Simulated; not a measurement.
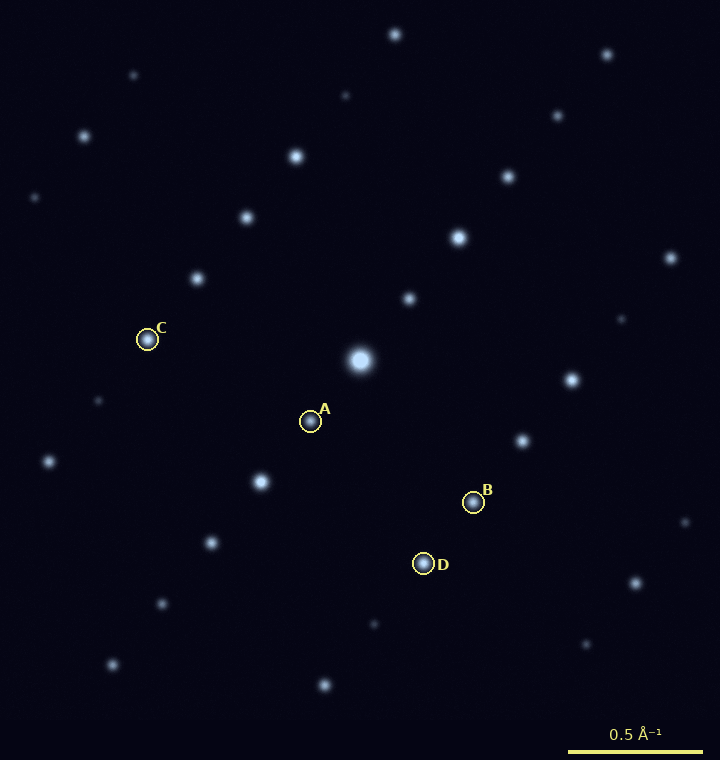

Computed electron diffraction pattern, 300 kV, single scattering only, B = 0.3 Å². The zone axis points towards the electron source and the pattern is seen from the source side.

The sample is Ir, space group Cmcm (No. 63), a = 2.722 Å, b = 6.792 Å, c = 3.603 Å. Structure: the input geometry of an electronic-structure calculation (not necessarily at equilibrium); the starting structure was generated, so it need not be a known form of this composition.

Spot A is indexed 0 -2 0 and spot B 1 -1 -2.

What are the indices of the remaining marked spots?

C = 2A − B = -1 -3 2 (d = 1.252 Å). D = A + B = 1 -3 -2 (d = 1.252 Å).

Which zone axis is this?

The cross product of A and B is parallel to [201]; every spot obeys hu + kv + lw = 0.

The run behind this (2 atoms in its input) took 15 s of wall time on 2 threads of Intel Xeon 6975P-C (Granite Rapids). The host was shared with other jobs. The program was a development build.
